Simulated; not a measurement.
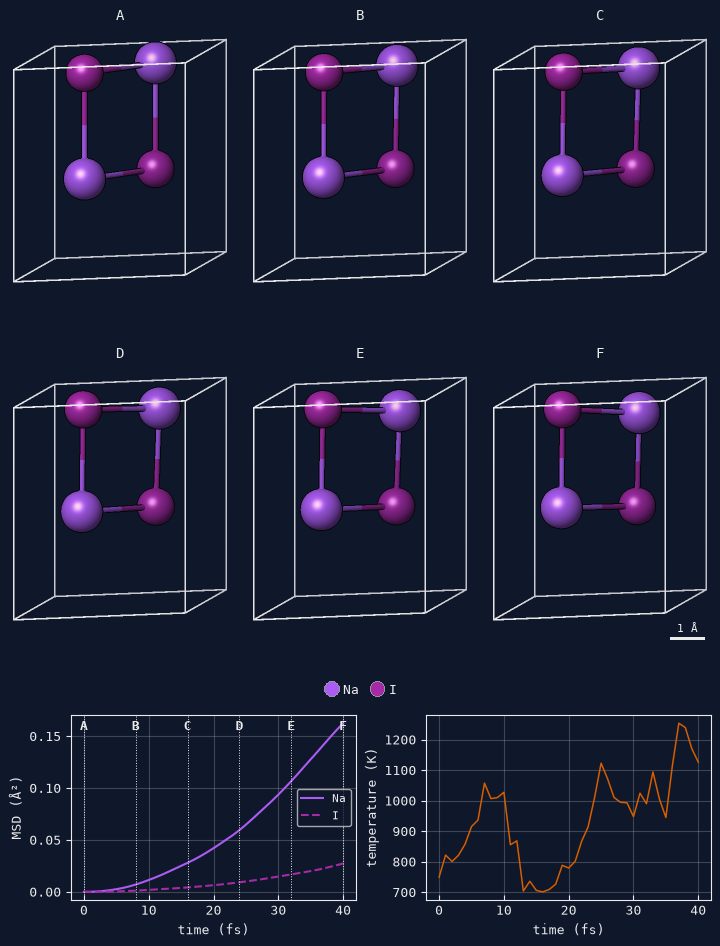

Molecular dynamics of a 4-atom cell of NaI (built on the wurtzite type), 40 fs long. Frames (A at 0 fs, B at 8 fs, C at 16 fs, D at 24 fs, E at 32 fs, F at 40 fs) and the history of the run. A ball-and-stick model of the simulation cell, seen slightly off an axis. Bonds to atoms that aren't drawn are left out.

Computed with DFT, PBEsol, plane waves, PAW. Run with plane-wave cutoff 420 eV; k-point mesh 6 × 6 × 2; Fermi-Dirac smearing 0.086 eV; Langevin thermostat (NVT); set temperature 1000 K; time step 1 fs.

Input
```yaml
crystal:
  lattice:
    - [5.4164807906, 0.0, 0.0]
    - [-2.7082403953, 4.6908099638, 0.0]
    - [0.0, 0.0, 6.4591768406]
  atoms:
    - { symbol: Na, position: [0.3333333333, 0.6666666667, -0.0625512453] }
    - { symbol: Na, position: [0.6666666667, 0.3333333333, 0.4374487547] }
    - { symbol: I, position: [0.3333333333, 0.6666666667, 0.4375512453] }
    - { symbol: I, position: [0.6666666667, 0.3333333333, 0.9375512453] }
kpoints:
  mp_grid: { grid: [6, 6, 2] }
hamiltonian:
  xc: pbesol
scf:
  occupations: { method: fermi_dirac, width: 0.086 }
md:
  ensemble: nvt_langevin
  temperature: 1000
  timestep: 1.0
  n_steps: 40
  initial_velocities: maxwell_boltzmann
  seed: 2364
```

Launched with:
```bash
dft run input.yaml --threads 4 --pin off --max-ram 3686MiB --backend cpu --events-out ev --progress --plain --runs-dir out
```

> Describe the run.

In the second half of the run the atoms are, in the root-mean-square, this far from where they began (common drift taken out): Na 0.31 Å, I 0.12 Å. The run lasts only 40 fs, too short to tell vibration from diffusion. The mean temperature in the second half is 1023 K (standard deviation 123 K). The potential energy still changes at the end, so equilibrium isn't shown. The potential energy in the second half lies on average 26.2 meV per atom above the first frame.

The run took 2.7 min on 4 threads of Arm Neoverse N1, on a shared host, peak memory 0.6 GiB.
